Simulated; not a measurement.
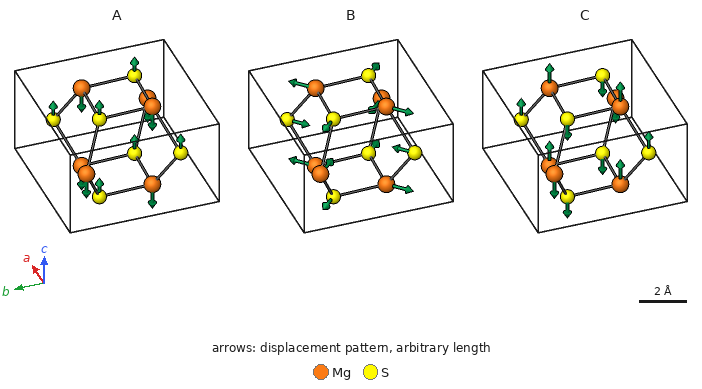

Modes of solid MgS (a generated structure), space group P4₂/mnm (No. 136), at the zone centre. Displacements are drawn as green arrows; their common scale and sign are arbitrary. A ball-and-stick model of the cell of the calculation, seen from a free direction.

Theory: DFT PBE, scalar-relativistic, plane waves, PAW.

Frequencies are those without the non-analytic (LO–TO) term.

Q: Which are infrared-active and which Raman-active?

A: A is A₂u, infrared-active by symmetry (350 cm⁻¹). B is A₁g, Raman-active by symmetry (354 cm⁻¹). C is B₁u, silent by symmetry (neither infrared- nor Raman-active) (132 cm⁻¹). The crystal has a centre of inversion, so no mode is both.

Run time: the PBE phonon run behind this took 4.5 min of wall time on one thread of AMD EPYC 9R14 (Zen 4), with a peak memory of 1.8 GiB. The host was shared, so the time is rough. The program was a development build.
